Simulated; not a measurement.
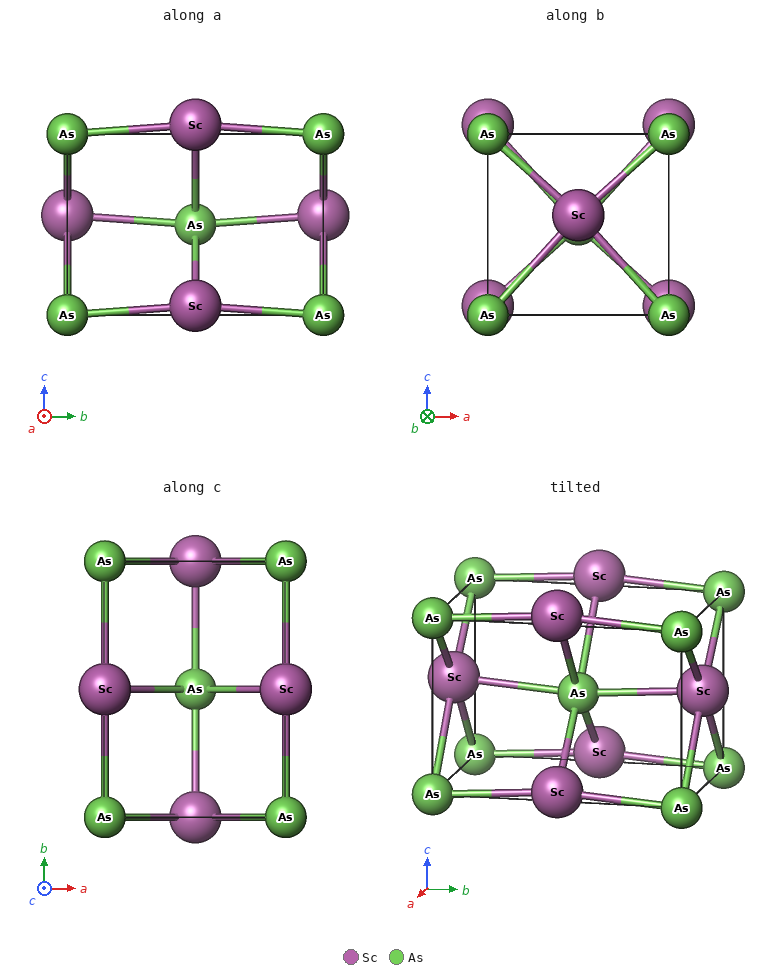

Ball-and-stick drawing of the structure, looking along the a axis, along the b axis, along the c axis and slightly off an axis. The wireframe shows the conventional unit cell.

Lattice parameters: a = 3.878 Å, b = 5.484 Å, c = 3.878 Å, α = 90.00°, β = 90.00°, γ = 90.00°. Put a along x and b in the xy plane.

> Convert the drawing into a POSCAR file, with free fractional coordinates to two decimals.

```
Sc As
1.0
     3.878    0.000    0.000
     0.000    5.484    0.000
     0.000    0.000    3.878
Sc As
2 2
Direct
  0.00 0.50 0.05
  0.50 0.00 0.55
  0.50 0.50 0.50
  0.00 0.00 0.00
```

The initial geometry was a structure type filled with these elements by a generator (whether the compound takes this form wasn't checked). The cell was then strained or its atoms displaced on purpose. The program was used for an electronic-structure calculation on it.

At this level of theory the cell isn't at rest (force components up to 0.8 eV/Å), so its distances can differ from those at equilibrium, the more so the softer the solid.

Timing: the run behind this (2 atoms in its input) took 1.8 min on one thread of Arm Neoverse V2. The command was `dft run input.yaml --threads 1 --pin off --max-ram 2048MiB --backend cpu --events-out ev --progress --plain --runs-dir out`. The host was shared, so the time is rough. The program was a development build.
